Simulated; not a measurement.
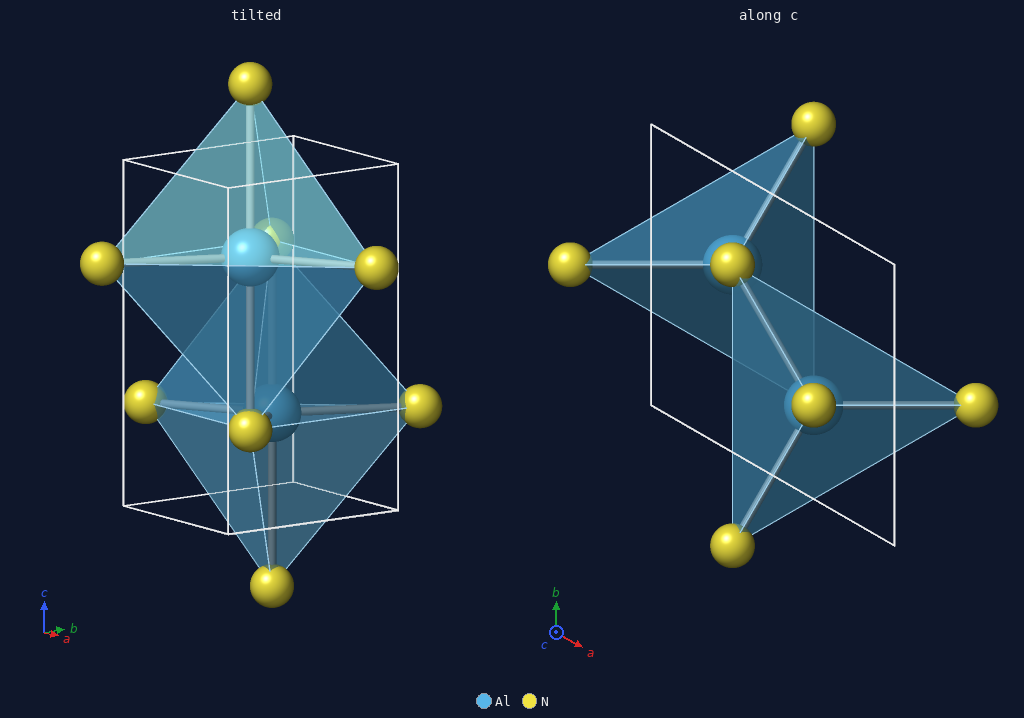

Drawn in the polyhedral manner and seen slightly off an axis and along the c axis. One conventional unit cell is framed, with atoms on its boundary repeated. A few atoms beyond the faces are included.

AlN, space group P6_3/mmc (No. 194), a = 3.267 Å, b = 3.267 Å, c = 4.105 Å, α = 90.00°, β = 90.00°, γ = 120.00°. Provenance: a structure type filled with these elements by a generator (whether the compound takes this form wasn't checked). The cell was then strained or its atoms displaced on purpose. A calculation with the program used it as input.

This one geometry was computed with an electronic-structure code (DFT, plane waves, PAW) at three levels of theory: PBE, HSE06 and r2SCAN. It was relaxed with r2SCAN and then strained.

Which level gives the highest pressure at this volume, and what does that say about its equilibrium volume?

Answer. Highest: PBE (11.0 GPa), which points to the largest equilibrium volume. Lowest, with the smallest volume: HSE06 (4.9 GPa). Levels within 0.5 GPa of each other can't be told apart.

How does the band gap change with the level of theory?

Answer. PBE: a gap of 3.63 eV, direct; r2SCAN: a gap of 4.21 eV, direct; HSE06: a gap of 4.93 eV, direct.

Collect the results in a table.

Answer.
| level | cutoff (eV) | k-mesh of the run's cell | gap (eV) | pressure (GPa) |
| --- | --- | --- | --- | --- |
| PBE | 420 | 12×12×6 | 3.63 | 11.0 |
| HSE06 | 420 | 6×6×4 | 4.93 | 4.9 |
| r2SCAN | 500 | 12×12×6 | 4.21 | 5.6 |

Gaps are taken on the k-mesh, the band path or extra points of each run.

Wall times with 4 atoms in the input: PBE single point, 2.4 s; r2SCAN single point, 5 s; HSE06 single point, 42 s. They ran on 4 threads (processor not recorded). Launch command: `dft run input.yaml --threads 4 --pin off --max-ram 3686MiB --backend cpu --events-out ev --progress --plain --runs-dir out`. The times give a sense of scale, and aren't a controlled comparison. The program was a development build.
